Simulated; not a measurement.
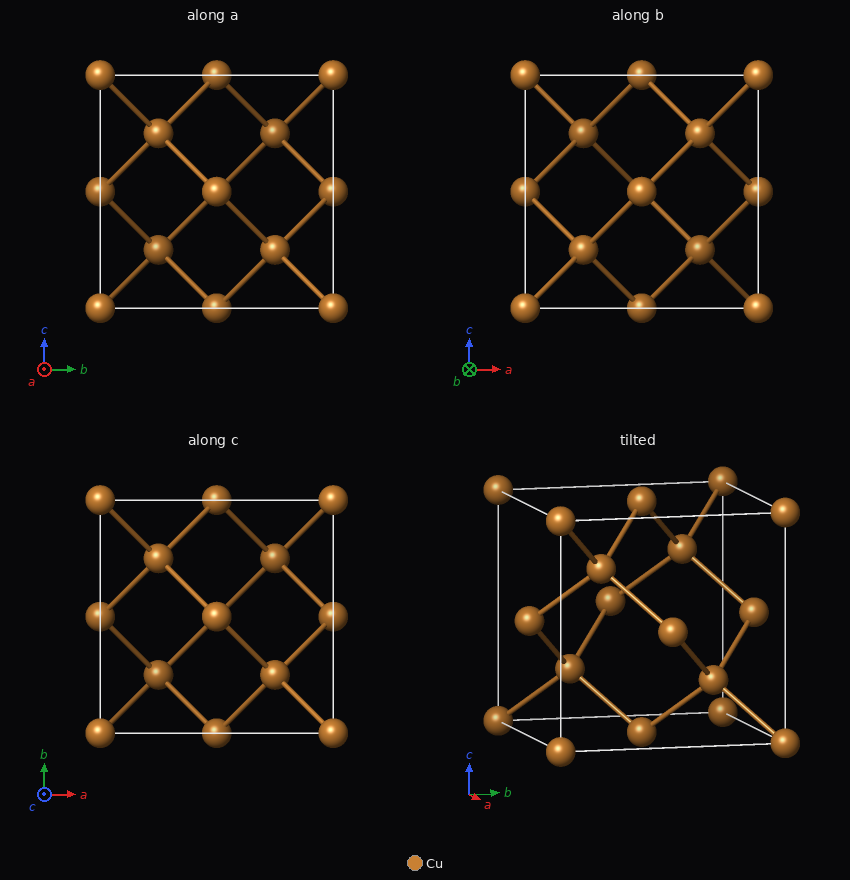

This ball-and-stick model is shown along the a axis, along the b axis, along the c axis and slightly off an axis. The edges of the conventional unit cell are marked.

Lattice parameters: a = 4.934 Å, b = 4.934 Å, c = 4.934 Å, α = 90.00°, β = 90.00°, γ = 90.00°. Put a along x and b in the xy plane.

Write down what is shown as a POSCAR file.

Answer.
```
Cu
1.0
     4.934    0.000    0.000
     0.000    4.934    0.000
     0.000    0.000    4.934
Cu
8
Direct
  0.7500 0.7500 0.2500
  0.0000 0.5000 0.5000
  0.7500 0.2500 0.7500
  0.0000 0.0000 0.0000
  0.2500 0.7500 0.7500
  0.5000 0.5000 0.0000
  0.2500 0.2500 0.2500
  0.5000 0.0000 0.5000
```

The initial geometry was a structure type filled with this element by a generator (whether the element takes this form wasn't checked). Earlier steps of the study may have refined or changed the cell and positions. An electronic-structure calculation with the program was run on it.

At this level of theory the cell isn't at rest (compressed, at 14 GPa), so its distances can differ from those at equilibrium, the more so the softer the solid.

The run behind this (2 atoms in its input) took 1.7 s of wall time on 2 threads (processor not recorded). The program was a development build.
